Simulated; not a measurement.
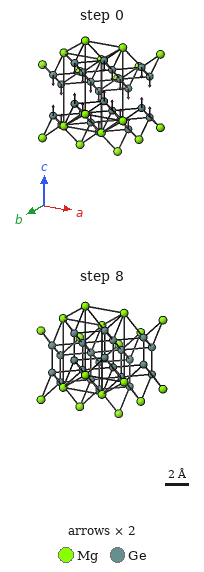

The structure of a crystal of MgGe₄ (a generated structure, set up in P4/mmm) (coarse preliminary run) before (top) and after (bottom) a relaxation, at one scale. The purple arrows give the displacements (the part carried along by the change of the cell is left out), 2 times their true length.

Style: ball-and-stick. Shown: the cell of the calculation, repeated 2 × 2 × 1 with one cell outlined, from a free direction.

All numbers below come from an electronic-structure code, DFT PBE+D3(BJ), scalar-relativistic, plane waves, PAW.

Input file:
```yaml
crystal:
  lattice:
    - [3.80248369, 0.0, 0.0]
    - [0.0, 3.80248369, 0.0]
    - [0.0, 0.0, 6.80024069]
  atoms:
    - { symbol: Mg, position: [0.0, 0.0, 0.0] }
    - { symbol: Ge, position: [0.0, 0.5, 0.77793134] }
    - { symbol: Ge, position: [0.5, 0.0, 0.77793134] }
    - { symbol: Ge, position: [0.0, 0.5, 0.22206866] }
    - { symbol: Ge, position: [0.5, 0.0, 0.22206866] }
basis:
  ecutwfc: 420
kpoints:
  mp_grid: { grid: [4, 4, 4] }
hamiltonian:
  xc: pbe
  dispersion: d3bj
scf:
  occupations: { method: gaussian, width: 0.1 }
  lower_state_search: "off"
output:
  forces: true
  stress: true
  eigenvalues: true
relax:
  adjacent_minimum: "off"
  f_tol: 0.04
  max_steps: 70
  cell: { stress_tol: 0.4 }
```

Run as
```bash
dft run input.yaml --threads 1 --pin off --max-ram 2560MiB --backend cpu --events-out ev --progress --plain --runs-dir out
```

Question: Describe what moved and what it gained.

Answer: Over 7 accepted moves (8 points after the start) the energy falls by 609 meV per atom. The largest force component goes from 1.8 to 0.011 eV/Å. The pressure goes from 14.29 to 0.06 GPa. At 1 point the geometry stayed and the basis and grid were re-selected for the new cell (energy shift of 0.1 meV per atom at most each time). The largest moves relative to the cell, 0.53 Å, are those of Ge2, Ge3, Ge4 and Ge5. Ge2 goes along −c. Mg stays in place. The drawn cell changes as follows: a = b 3.802 → 3.931 Å (+3.4 %), c 6.800 → 6.403 Å (−5.8 %); the volume changes by +0.7 %. Some distances before and after: Ge2–Ge4 3.780 → 2.503 Å, Mg1–Ge2 2.428 → 2.769 Å, Ge2–Ge3 2.689 → 2.780 Å. Bond angles that change, for instance: Mg1–Ge4–Mg1 103.1° → 90.5°, Mg1–Ge4–Ge5 123.6° → 120.1°, Mg1–Ge4–Ge5 56.4° → 59.9°. The space group stays P4/mmm (No. 123).

Limits of the set-up: the k-point mesh may be coarse for a cell with partly filled bands.

The PBE+D3(BJ) cell relaxation behind this (5 atoms in its input) took 82 s of wall time on one thread of Intel Xeon at 2.5 GHz (Skylake/Cascade Lake), with a peak memory of 0.41 GiB. The host was shared, and the program was a development build.
